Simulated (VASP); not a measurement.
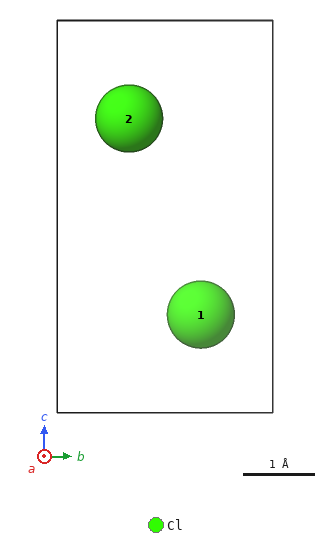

Fig. 1: The input geometry (ball-and-stick view of the cell of the calculation, along the a axis; atoms are numbered from 1 in the order of the input).

# Geometry relaxation of Cl (part 1 of 4)

- system: Cl (2 atoms in the cell)
- method: Kohn-Sham DFT of a periodic cell, PBE, VASP PAW PBE potentials, recommended (VASP 6.6.1)

The structure was built on a prototype by a generator; it need not be a known phase. The run did not end well.

OSZICAR
```
N       E                     dE             d eps       ncg     rms          rms(c)
DAV:   1     0.924146926456E+02    0.92415E+02   -0.66405E+03  3168   0.119E+03
DAV:   2     0.320135105839E+01   -0.89213E+02   -0.87299E+02  5140   0.194E+02
DAV:   3    -0.155457384210E+01   -0.47559E+01   -0.46073E+01  3975   0.533E+01
DAV:   4    -0.161339793922E+01   -0.58824E-01   -0.58734E-01  3849   0.728E+00
DAV:   5    -0.161453866744E+01   -0.11407E-02   -0.11406E-02  3888   0.101E+00    0.178E+00
DAV:   6    -0.160944908630E+01    0.50896E-02   -0.97794E-03  3816   0.625E-01    0.111E+00
DAV:   7    -0.160922103994E+01    0.22805E-03   -0.56576E-03  3828   0.511E-01    0.255E-01
DAV:   8    -0.160920799909E+01    0.13041E-04   -0.28909E-04  3801   0.110E-01    0.265E-02
DAV:   9    -0.160921052509E+01   -0.25260E-05   -0.26622E-05  3912   0.372E-02    0.374E-03
DAV:  10    -0.160921121477E+01   -0.68968E-06   -0.46723E-07  3849   0.632E-03    0.163E-03
DAV:  11    -0.160921171683E+01   -0.50206E-06   -0.31347E-07  3765   0.587E-03    0.199E-04
DAV:  12    -0.160921174525E+01   -0.28419E-07   -0.41068E-09  2376   0.635E-04
   1 F= -.16092117E+01 E0= -.14967541E+01  d E =-.160921E+01
       N       E                     dE             d eps       ncg     rms          rms(c)
DAV:   1    -0.242784414314E+01   -0.81863E+00   -0.15376E+01  3174   0.313E+01    0.486E+00
DAV:   2    -0.184405422810E+01    0.58379E+00   -0.90660E-01  3357   0.679E+00    0.170E+00
DAV:   3    -0.173211870993E+01    0.11194E+00   -0.38262E-01  3324   0.413E+00    0.981E-01
DAV:   4    -0.173246609705E+01   -0.34739E-03   -0.45572E-03  3822   0.583E-01    0.514E-01
DAV:   5    -0.173257361379E+01   -0.10752E-03   -0.24422E-03  3498   0.367E-01    0.136E-01
DAV:   6    -0.173252383261E+01    0.49781E-04   -0.84222E-05  3804   0.709E-02    0.560E-02
DAV:   7    -0.173252523521E+01   -0.14026E-05   -0.70485E-06  3582   0.275E-02    0.754E-03
DAV:   8    -0.173252408875E+01    0.11465E-05   -0.20795E-07  3288   0.366E-03    0.296E-03
DAV:   9    -0.173252439446E+01   -0.30571E-06   -0.97361E-08  2373   0.379E-03    0.254E-03
DAV:  10    -0.173252441309E+01   -0.18635E-07   -0.80631E-09  1944   0.831E-04
   2 F= -.17325244E+01 E0= -.16339171E+01  d E =-.123313E+00
       N       E                     dE             d eps       ncg     rms          rms(c)
DAV:   1    -0.842426770651E+01   -0.66917E+01   -0.16328E+02  3270   0.111E+02    0.195E+01
DAV:   2    -0.315150527039E+01    0.52728E+01   -0.76223E+00  3450   0.207E+01    0.603E+00
DAV:   3    -0.192642485989E+01    0.12251E+01   -0.34712E+00  3246   0.130E+01    0.405E+00
DAV:   4    -0.191475714735E+01    0.11668E-01   -0.81470E-02  3819   0.236E+00    0.129E+00
DAV:   5    -0.191192864158E+01    0.28285E-02   -0.20343E-02  3371   0.108E+00    0.734E-01
DAV:   6    -0.191222171284E+01   -0.29307E-03   -0.76523E-04  3879   0.266E-01    0.719E-01
DAV:   7    -0.191226157514E+01   -0.39862E-04   -0.27472E-04  3567   0.135E-01    0.964E-02
DAV:   8    -0.191226207048E+01   -0.49534E-06   -0.61253E-06  3798   0.198E-02    0.107E-02
DAV:   9    -0.191226337920E+01   -0.13087E-05   -0.10067E-06  3669   0.111E-02    0.935E-03
DAV:  10    -0.191226377772E+01   -0.39852E-06   -0.20679E-07  3384   0.516E-03    0.728E-04
DAV:  11    -0.191226377873E+01   -0.10087E-08   -0.64953E-09  1824   0.925E-04
   3 F= -.19122638E+01 E0= -.18552143E+01  d E =-.303052E+00
       N       E                     dE             d eps       ncg     rms          rms(c)
DAV:   1    -0.240313647780E+01   -0.49087E+00   -0.11571E+01  3216   0.261E+01    0.398E+00
DAV:   2    -0.200473811574E+01    0.39840E+00   -0.67221E-01  3420   0.601E+00    0.153E+00
DAV:   3    -0.191605993231E+01    0.88678E-01   -0.29770E-01  3339   0.377E+00    0.150E+00
DAV:   4    -0.191638250250E+01   -0.32257E-03   -0.33828E-03  3899   0.483E-01    0.192E+00
DAV:   5    -0.191628359076E+01    0.98912E-04   -0.15263E-03  3456   0.316E-01    0.290E-01
DAV:   6    -0.191630547633E+01   -0.21886E-04   -0.28871E-05  3879   0.578E-02    0.229E-01
DAV:   7    -0.191633150799E+01   -0.26032E-04   -0.35890E-05  3363   0.725E-02    0.420E-02
DAV:   8    -0.191633049552E+01    0.10125E-05   -0.39201E-06  3753   0.177E-02    0.966E-03
DAV:   9    -0.191633084523E+01   -0.34971E-06   -0.45144E-07  3456   0.761E-03    0.577E-04
DAV:  10    -0.191633090642E+01   -0.61187E-07   -0.31242E-09  1812   0.675E-04
   4 F= -.19163309E+01 E0= -.18482441E+01  d E =-.307119E+00
       N       E                     dE             d eps       ncg     rms          rms(c)
DAV:   1    -0.198863687838E+01   -0.72306E-01   -0.16058E+00  3255   0.101E+01    0.152E+00
DAV:   2    -0.193389072353E+01    0.54746E-01   -0.86442E-02  3378   0.219E+00    0.571E-01
DAV:   3    -0.192175005249E+01    0.12141E-01   -0.41038E-02  3291   0.140E+00    0.433E-01
DAV:   4    -0.192183012067E+01   -0.80068E-04   -0.49976E-04  3863   0.190E-01    0.328E-01
DAV:   5    -0.192188270995E+01   -0.52589E-04   -0.28761E-04  3534   0.130E-01    0.237E-02
DAV:   6    -0.192187856501E+01    0.41449E-05   -0.61449E-06  3819   0.196E-02    0.197E-02
DAV:   7    -0.192187860883E+01   -0.43818E-07   -0.10850E-06  3552   0.978E-03    0.410E-03
DAV:   8    -0.192187846520E+01    0.14363E-06   -0.17337E-08  1965   0.130E-03    0.109E-03
DAV:   9    -0.192187848563E+01   -0.20433E-07   -0.49154E-09  1770   0.724E-04
   5 F= -.19218785E+01 E0= -.18579311E+01  d E =-.312667E+00
       N       E                     dE             d eps       ncg     rms          rms(c)
DAV:   1    -0.224357366215E+01   -0.32170E+00   -0.18224E+01  3261   0.334E+01    0.331E+00
DAV:   2    -0.207122571404E+01    0.17235E+00   -0.50612E-01  3813   0.574E+00    0.147E+00
DAV:   3    -0.201818136987E+01    0.53044E-01   -0.18957E-01  3597   0.289E+00    0.807E-01
DAV:   4    -0.201858824929E+01   -0.40688E-03   -0.33715E-03  3735   0.516E-01    0.671E-01
DAV:   5    -0.201931790288E+01   -0.72965E-03   -0.96619E-04  3603   0.280E-01    0.890E-02
DAV:   6    -0.201931770738E+01    0.19549E-06   -0.19566E-05  3798   0.438E-02    0.379E-02
DAV:   7    -0.201932212154E+01   -0.44142E-05   -0.71306E-06  3627   0.269E-02    0.397E-03
DAV:   8    -0.201932231364E+01   -0.19210E-06   -0.49442E-07  3846   0.491E-03    0.330E-03
DAV:   9    -0.201932223606E+01    0.77572E-07   -0.13369E-07  2370   0.396E-03
   6 F= -.20193222E+01 E0= -.19692711E+01  d E =-.974438E-01
       N       E                     dE             d eps       ncg     rms          rms(c)
DAV:   1    -0.304025791141E+01   -0.10209E+01   -0.20256E+02  3324   0.122E+02    0.135E+01
DAV:   2    -0.215262137863E+01    0.88764E+00   -0.77338E+00  3852   0.225E+01    0.669E+00
DAV:   3    -0.157050235296E+01    0.58212E+00   -0.15649E+00  3606   0.887E+00    0.230E+00
DAV:   4    -0.157912636059E+01   -0.86240E-02   -0.50075E-02  3699   0.193E+00    0.143E+00
DAV:   5    -0.158333412665E+01   -0.42078E-02   -0.66744E-03  3742   0.792E-01    0.246E-01
DAV:   6    -0.158328698159E+01    0.47145E-04   -0.19727E-04  3717   0.134E-01    0.115E-01
DAV:   7    -0.158327667191E+01    0.10310E-04   -0.85205E-05  3555   0.861E-02    0.360E-02
DAV:   8    -0.158327562848E+01    0.10434E-05   -0.66583E-06  3645   0.250E-02    0.678E-03
DAV:   9    -0.158327569107E+01   -0.62592E-07   -0.75596E-07  3855   0.651E-03
   7 F= -.15832757E+01 E0= -.15483037E+01  d E =0.338603E+00
       N       E                     dE             d eps       ncg     rms          rms(c)
DAV:   1    -0.438717393692E+01   -0.28039E+01   -0.12944E+02  3264   0.835E+01    0.124E+01
DAV:   2    -0.259572983902E+01    0.17914E+01   -0.41213E+00  3756   0.165E+01    0.454E+00
DAV:   3    -0.204755760792E+01    0.54817E+00   -0.15307E+00  3681   0.829E+00    0.268E+00
DAV:   4    -0.205447266705E+01   -0.69151E-02   -0.53322E-02  3741   0.183E+00    0.234E+00
DAV:   5    -0.205864955251E+01   -0.41769E-02   -0.96381E-03  3657   0.793E-01    0.120E-01
DAV:   6    -0.205867811477E+01   -0.28562E-04   -0.13904E-04  3792   0.112E-01    0.101E-01
DAV:   7    -0.205871890930E+01   -0.40795E-04   -0.44850E-05  3736   0.694E-02    0.129E-02
DAV:   8    -0.205871757341E+01    0.13359E-05   -0.27609E-06  3758   0.120E-02    0.118E-02
DAV:   9    -0.205871837045E+01   -0.79704E-06   -0.38811E-07  3666   0.583E-03    0.117E-03
DAV:  10    -0.205871839957E+01   -0.29121E-07   -0.63572E-09  2286   0.769E-04
   8 F= -.20587184E+01 E0= -.20138959E+01  d E =-.136840E+00
       N       E                     dE             d eps       ncg     rms          rms(c)
DAV:   1    -0.212221762449E+01   -0.63499E-01   -0.45196E+00  3345   0.167E+01    0.187E+00
DAV:   2    -0.207707874989E+01    0.45139E-01   -0.12544E-01  3813   0.290E+00    0.808E-01
DAV:   3    -0.206248244392E+01    0.14596E-01   -0.46776E-02  3591   0.149E+00    0.438E-01
DAV:   4    -0.206262968085E+01   -0.14724E-03   -0.82854E-04  3720   0.261E-01    0.372E-01
DAV:   5    -0.206280828429E+01   -0.17860E-03   -0.23252E-04  3621   0.136E-01    0.285E-02
DAV:   6    -0.206280694360E+01    0.13407E-05   -0.38937E-06  3801   0.198E-02    0.170E-02
DAV:   7    -0.206280754830E+01   -0.60470E-06   -0.15570E-06  3579   0.125E-02    0.199E-03
DAV:   8    -0.206280781784E+01   -0.26954E-06   -0.10591E-07  2535   0.250E-03    0.157E-03
DAV:   9    -0.206280778569E+01    0.32151E-07   -0.15255E-08  1956   0.133E-03
   9 F= -.20628078E+01 E0= -.20203956E+01  d E =-.140929E+00
       N       E                     dE             d eps       ncg     rms          rms(c)
DAV:   1    -0.214923092368E+01   -0.86423E-01   -0.38873E+00  3279   0.154E+01    0.154E+00
DAV:   2    -0.211269436581E+01    0.36537E-01   -0.93622E-02  3807   0.254E+00    0.712E-01
DAV:   3    -0.210044382871E+01    0.12251E-01   -0.44102E-02  3636   0.138E+00    0.360E-01
DAV:   4    -0.210048775739E+01   -0.43929E-04   -0.78600E-04  3696   0.263E-01    0.327E-01
DAV:   5    -0.210067340715E+01   -0.18565E-03   -0.11949E-04  3716   0.108E-01    0.129E-01
DAV:   6    -0.210060511073E+01    0.68296E-04   -0.22536E-04  3555   0.101E-01    0.689E-02
DAV:   7    -0.210061359816E+01   -0.84874E-05   -0.15127E-05  3771   0.405E-02    0.154E-02
DAV:   8    -0.210061395103E+01   -0.35287E-06   -0.11613E-06  3729   0.105E-02    0.171E-02
DAV:   9    -0.210061476663E+01   -0.81560E-06   -0.87693E-07  3486   0.828E-03    0.251E-03
DAV:  10    -0.210061469440E+01    0.72232E-07   -0.31861E-08  2019   0.158E-03
  10 F= -.21006147E+01 E0= -.20575105E+01  d E =-.378069E-01
       N       E                     dE             d eps       ncg     rms          rms(c)
DAV:   1    -0.230624920704E+01   -0.20563E+00   -0.14701E+01  3246   0.298E+01    0.302E+00
DAV:   2    -0.217303252599E+01    0.13322E+00   -0.34881E-01  3747   0.495E+00    0.146E+00
DAV:   3    -0.212616136202E+01    0.46871E-01   -0.18108E-01  3597   0.277E+00    0.706E-01
DAV:   4    -0.212625640704E+01   -0.95045E-04   -0.31770E-03  3759   0.532E-01    0.656E-01
DAV:   5    -0.212673341798E+01   -0.47701E-03   -0.23901E-04  3872   0.151E-01    0.379E-01
DAV:   6    -0.212649552328E+01    0.23789E-03   -0.13795E-03  3483   0.263E-01    0.180E-01
DAV:   7    -0.212654395983E+01   -0.48437E-04   -0.72202E-05  3813   0.837E-02    0.755E-02
DAV:   8    -0.212655152867E+01   -0.75688E-05   -0.11431E-05  3645   0.374E-02    0.316E-02
DAV:   9    -0.212655247623E+01   -0.94756E-06   -0.32437E-06  3513   0.146E-02    0.917E-03
DAV:  10    -0.212655293415E+01   -0.45792E-06   -0.48002E-07  3678   0.539E-03    0.454E-03
DAV:  11    -0.212655296881E+01   -0.34665E-07   -0.16308E-08  2013   0.152E-03
  11 F= -.21265530E+01 E0= -.20824868E+01  d E =-.637452E-01
       N       E                     dE             d eps       ncg     rms          rms(c)
DAV:   1    -0.236804249407E+01   -0.24149E+00   -0.41770E+00  3168   0.159E+01    0.244E+00
DAV:   2    -0.222509834119E+01    0.14294E+00   -0.22291E-01  3339   0.353E+00    0.982E-01
DAV:   3    -0.219190507879E+01    0.33193E-01   -0.10769E-01  3318   0.230E+00    0.992E-01
DAV:   4    -0.219201401844E+01   -0.10894E-03   -0.11288E-03  3832   0.294E-01    0.105E+00
DAV:   5    -0.219189516387E+01    0.11885E-03   -0.36803E-04  3519   0.165E-01    0.255E-01
DAV:   6    -0.219191601020E+01   -0.20846E-04   -0.49121E-05  3665   0.585E-02    0.226E-01
DAV:   7    -0.219194838283E+01   -0.32373E-04   -0.11099E-05  3543   0.406E-02    0.146E-01
DAV:   8    -0.219196398214E+01   -0.15599E-04   -0.65056E-06  3492   0.311E-02    0.859E-02
DAV:   9    -0.219197487775E+01   -0.10896E-04   -0.98807E-06  3381   0.394E-02    0.250E-02
DAV:  10    -0.219197548650E+01   -0.60875E-06   -0.49421E-07  3702   0.787E-03    0.141E-02
DAV:  11    -0.219197544200E+01    0.44505E-07   -0.69847E-07  3228   0.103E-02
  12 F= -.21919754E+01 E0= -.21447716E+01  d E =-.654225E-01
       N       E                     dE             d eps       ncg     rms          rms(c)
DAV:   1    -0.258106503460E+01   -0.38909E+00   -0.81182E+00  3168   0.219E+01    0.341E+00
DAV:   2    -0.229526337831E+01    0.28580E+00   -0.45224E-01  3348   0.496E+00    0.132E+00
DAV:   3    -0.223087362594E+01    0.64390E-01   -0.20960E-01  3351   0.317E+00    0.135E+00
DAV:   4    -0.223106213254E+01   -0.18851E-03   -0.20916E-03  3838   0.399E-01    0.149E+00
DAV:   5    -0.223097566296E+01    0.86470E-04   -0.10122E-03  3423   0.257E-01    0.195E-01
DAV:   6    -0.223098819398E+01   -0.12531E-04   -0.78426E-05  3699   0.788E-02    0.240E-01
DAV:   7    -0.223103313190E+01   -0.44938E-04   -0.29250E-05  3429   0.669E-02    0.965E-02
DAV:   8    -0.223103872305E+01   -0.55912E-05   -0.44011E-06  3801   0.235E-02    0.468E-02
DAV:   9    -0.223104228181E+01   -0.35588E-05   -0.44168E-06  3387   0.257E-02    0.645E-03
DAV:  10    -0.223104235328E+01   -0.71471E-07   -0.55047E-08  2334   0.249E-03
  13 F= -.22310424E+01 E0= -.21789330E+01  d E =-.104489E+00
       N       E                     dE             d eps       ncg     rms          rms(c)
DAV:   1    -0.225065705356E+01   -0.19615E-01   -0.41611E-01  3168   0.505E+00    0.777E-01
DAV:   2    -0.223590323909E+01    0.14754E-01   -0.22850E-02  3336   0.111E+00    0.295E-01
DAV:   3    -0.223264066308E+01    0.32626E-02   -0.10949E-02  3327   0.722E-01    0.265E-01
DAV:   4    -0.223264780454E+01   -0.71415E-05   -0.11766E-04  3792   0.959E-02    0.203E-01
DAV:   5    -0.223262609275E+01    0.21712E-04   -0.80127E-05  3489   0.680E-02    0.149E-02
DAV:   6    -0.223262621222E+01   -0.11947E-06   -0.15835E-06  3831   0.103E-02    0.130E-02
DAV:   7    -0.223262550540E+01    0.70681E-06   -0.41467E-07  3439   0.599E-03    0.208E-03
DAV:   8    -0.223262552050E+01   -0.15094E-07   -0.10003E-08  2103   0.854E-04
  14 F= -.22326255E+01 E0= -.21793260E+01  d E =-.106073E+00
       N       E                     dE             d eps       ncg     rms          rms(c)
DAV:   1    -0.223320417568E+01   -0.57867E-03   -0.12558E-02  3186   0.880E-01    0.135E-01
DAV:   2    -0.223276239062E+01    0.44179E-03   -0.68751E-04  3330   0.193E-01    0.511E-02
DAV:   3    -0.223266435907E+01    0.98032E-04   -0.33183E-04  3354   0.126E-01    0.443E-02
DAV:   4    -0.223266297328E+01    0.13858E-05   -0.36431E-06  3786   0.169E-02    0.317E-02
DAV:   5    -0.223265910151E+01    0.38718E-05   -0.22539E-06  3525   0.114E-02    0.263E-03
DAV:   6    -0.223265920981E+01   -0.10830E-06   -0.37632E-08  2037   0.167E-03    0.239E-03
DAV:   7    -0.223265909547E+01    0.11434E-06   -0.19393E-08  1821   0.144E-03    0.478E-04
DAV:   8    -0.223265910624E+01   -0.10767E-07   -0.17096E-09  1761   0.448E-04
  15 F= -.22326591E+01 E0= -.21791501E+01  d E =-.106106E+00
       N       E                     dE             d eps       ncg     rms          rms(c)
DAV:   1    -0.223353972416E+01   -0.88063E-03   -0.26928E-02  3234   0.127E+00    0.138E-01
DAV:   2    -0.223322252316E+01    0.31720E-03   -0.64333E-04  3714   0.206E-01    0.599E-02
DAV:   3    -0.223313635173E+01    0.86171E-04   -0.30204E-04  3513   0.112E-01    0.286E-02
  16 F= -.22331364E+01 E0= -.21795809E+01  d E =-.107111E+00
```

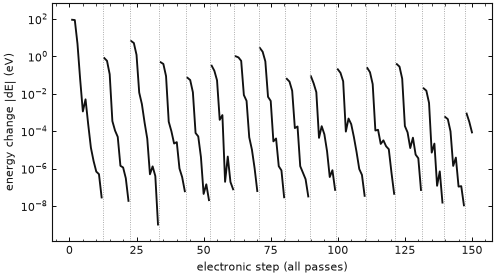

Fig. 2: Convergence of the self-consistent field: energy change |dE| against the electronic step. Each stretch between dotted lines is the SCF of one geometry step of a relaxation. The 16 ionic steps take 3 to 12 electronic steps each. The density is held fixed in the first few steps, and dE rises again when its update begins.

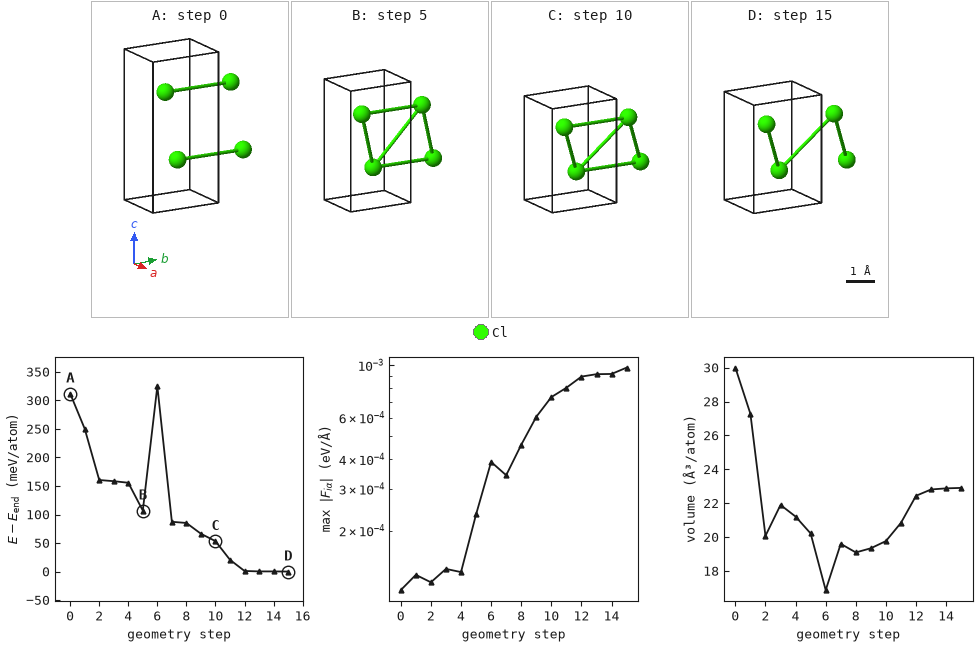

Fig. 3: Frames of the relaxation (ball-and-stick view of the cell of the calculation, repeated 1 × 2 × 1, seen slightly off an axis) above the curves, on which the letters mark them (steps are counted from 0).

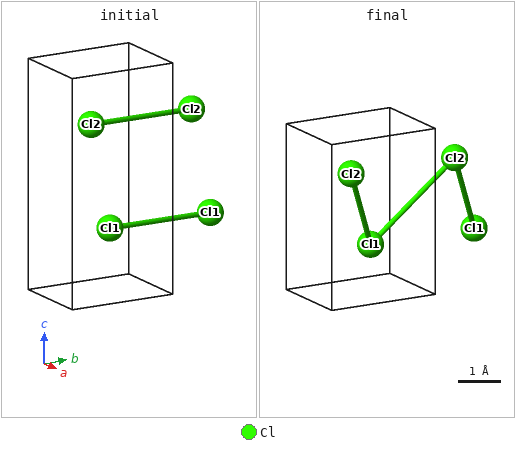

Fig. 4: Before (left) and after (right) the relaxation, at one scale (ball-and-stick view of the cell of the calculation, repeated 1 × 2 × 1, seen slightly off an axis). The run was cut off at its time limit before it had confirmed the relaxation, so the last structure need not be the relaxed one. The energy falls by 312 meV per atom in 15 geometry steps. The largest force component goes from 0.00011 to 0.00098 eV/Å. The atoms keep their places relative to the cell (all moves are under 0.005 Å). Cell: a = b 3.528 → 3.639 Å (+3.2 %), c 5.568 → 3.994 Å (−28.3 %). Volume −23.7 %. Distances before and after: Cl1–Cl2 3.449 → 2.899 Å, Cl1–Cl1 3.528 → 3.639 Å. The space group stays P6_3/mmc (No. 194). (Atoms are counted from 1 in the order of the input.)

Parts of OUTCAR
```
PREC = Accurate
   ENCUT = 600
   EDIFF = 1E-7
   ISMEAR = -1
   LREAL = F
   LASPH = T
   NELM = 60
   ISIF = 3
   GGA = PE
   IBRION = 2
   NSW = 80
   EDIFFG = -0.03

 ion  position               nearest neighbor table
   1  0.333  0.667  0.250-
   2  0.667  0.333  0.750-

  LATTYP: Found a hexagonal cell.
 ALAT       =     3.5275960000
 C/A-ratio  =     1.5783556280

  Lattice vectors:

 A1 = (   3.5275960000,   0.0000000000,   0.0000000000)
 A2 = (  -1.7637980000,   3.0549890000,   0.0000000000)
 A3 = (   0.0000000000,   0.0000000000,   5.5678010000)

Analysis of symmetry for initial positions (statically):
=====================================================================
 Subroutine PRICEL returns:
 Original cell was already a primitive cell.

 Routine SETGRP: Setting up the symmetry group for a
 hexagonal supercell.

 Subroutine GETGRP returns: Found  8 space group operations
 (whereof  2 operations were pure point group operations)
 out of a pool of 24 trial point group operations.

The static configuration has the point symmetry C_2 .
 The point group associated with its full space group is D_2h.

Analysis of symmetry for dynamics (positions and initial velocities):
=====================================================================
 Subroutine PRICEL returns:
 Original cell was already a primitive cell.

 Routine SETGRP: Setting up the symmetry group for a
 hexagonal supercell.
```

Cost: the PBE cell relaxation behind this (2 atoms in its input) was stopped at its time limit after 15 min of wall time on one MPI rank of Intel Xeon Platinum 8375C (Ice Lake). Launch command: `mpirun -np 1 vasp_std > vasp.out`. The host was shared with other jobs.
